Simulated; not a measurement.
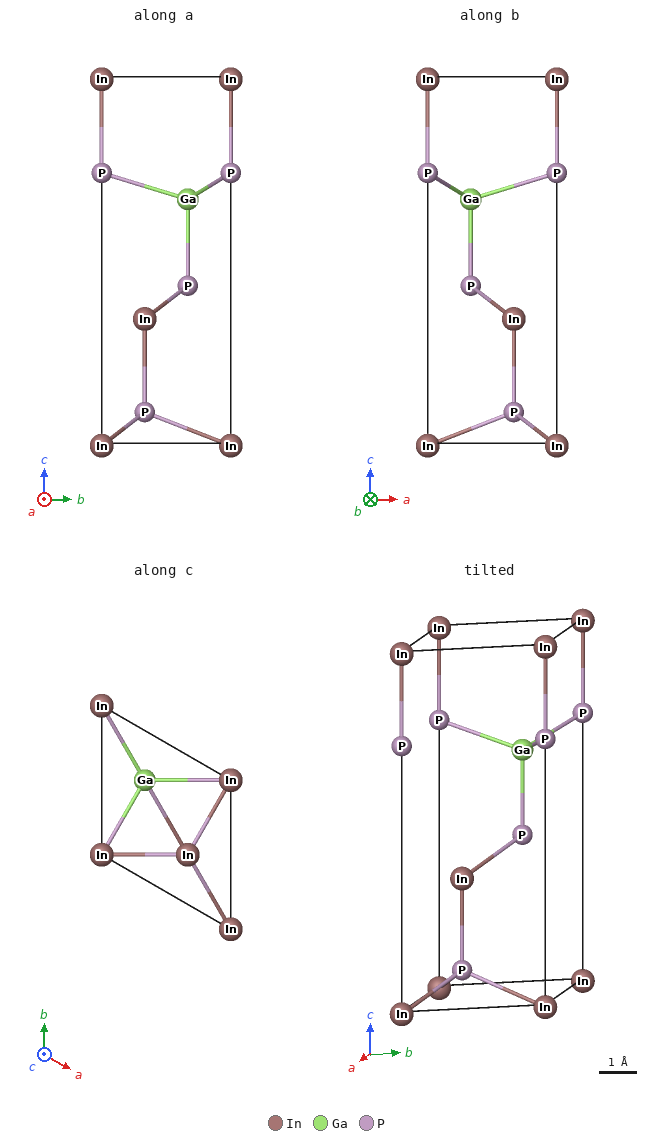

The figure gives a ball-and-stick picture of the atoms, viewed along the a axis, along the b axis, along the c axis and slightly off an axis. The wireframe shows the conventional unit cell.

Lattice parameters: a = 4.1073 Å, b = 4.1073 Å, c = 10.0979 Å, α = 90.000°, β = 90.000°, γ = 120.000°.

Question: Express the structure as a CIF in P1 with every atom of the cell, with free fractional coordinates to two decimals.

Answer:
```cif
data_structure
_symmetry_space_group_name_H-M 'P 1'
_symmetry_Int_Tables_number 1
_cell_length_a 4.1073
_cell_length_b 4.1073
_cell_length_c 10.0979
_cell_angle_alpha 90.000
_cell_angle_beta 90.000
_cell_angle_gamma 120.000
_cell_volume 147.53
loop_
_atom_site_label
_atom_site_type_symbol
_atom_site_fract_x
_atom_site_fract_y
_atom_site_fract_z
_atom_site_occupancy
In1 In 0.00 0.00 0.99 1
In2 In 0.6667 0.3333 0.34 1
Ga1 Ga 0.3333 0.6667 0.67 1
P1 P 0.00 0.00 0.74 1
P2 P 0.3333 0.6667 0.43 1
P3 P 0.6667 0.3333 0.08 1
```

Its origin is a structure type filled with these elements by a generator (whether the compound takes this form wasn't checked). The final geometry of a relaxation with the program, DFT PBE, scalar-relativistic, plane waves, PAW is shown.

Timing: the PBE cell relaxation behind this (6 atoms in its input) took 1.7 min (wall time) on one thread of Arm Neoverse V2, with a peak memory of 0.55 GiB. Command: `dft run input.yaml --threads 1 --pin off --max-ram 2560MiB --backend cpu --events-out ev --progress --plain --runs-dir out`. The host was shared, so the time is rough. The program was a development build.
